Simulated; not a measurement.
Consider MoN2.

```
Mo N
1.0
    -1.51580    2.62545    0.00000
     3.03161    0.00000    0.00000
     0.00000    0.00000  -10.90274
Mo N
3 6
Direct
  0.00000 0.00000 0.99141
  0.33333 0.66667 0.65808
  0.66667 0.33333 0.32475
  0.00000 0.00000 0.76767
  0.33333 0.66667 0.43434
  0.66667 0.33333 0.10100
  0.66667 0.33333 0.91425
  0.00000 0.00000 0.58092
  0.33333 0.66667 0.24758
```

Space group R3m; computed pressure about 20 GPa in this cell; computed without spin polarisation.

All numbers below come from an electronic-structure code, DFT r2SCAN, scalar-relativistic, plane waves, PAW.

Q: Predict the valence pseudo-density and electron localisation function between the atoms.

A: Mo–N (1.94 Å): the density is about 1.1 e/Å³ at the midpoint; the ELF peaks at about 0.80 in the valence shell of N, 0.6 Å from its nucleus, and drops to about 0.35 between the two atoms.
Mo–N (2.12 Å): ρ at the midpoint is about 0.75 e/Å³; the ELF peaks at about 0.85 in the valence shell of N, 0.6 Å from its nucleus, and is about 0.30 at the midpoint.

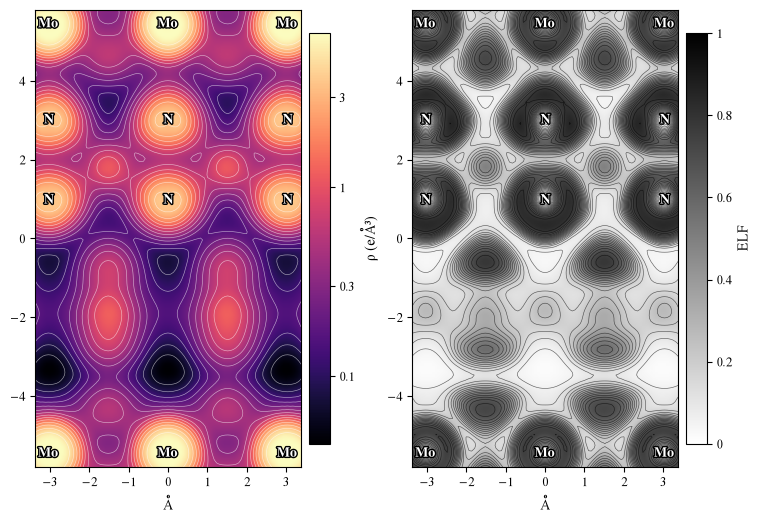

Computed valence pseudo-density and electron localisation function on the (010) plane of the conventional cell, in this order. Atoms just off the plane (Mo, 0.9 Å away and N, 0.9 Å away) can leave unmarked features too.

In a PAW calculation such maps are meaningful between the atoms, not at the nuclei.

Cost: the r2SCAN cell relaxation behind this (3 atoms in its input) took 2.5 min (wall time) on 2 threads of Intel Xeon Platinum 8259CL (Skylake/Cascade Lake), with a peak memory of 0.88 GiB. Command: `dft run input.yaml --threads 2 --pin off --max-ram 5120MiB --backend cpu --events-out ev --progress --plain --runs-dir out`. The host was shared, so the time is rough. The program was a development build.
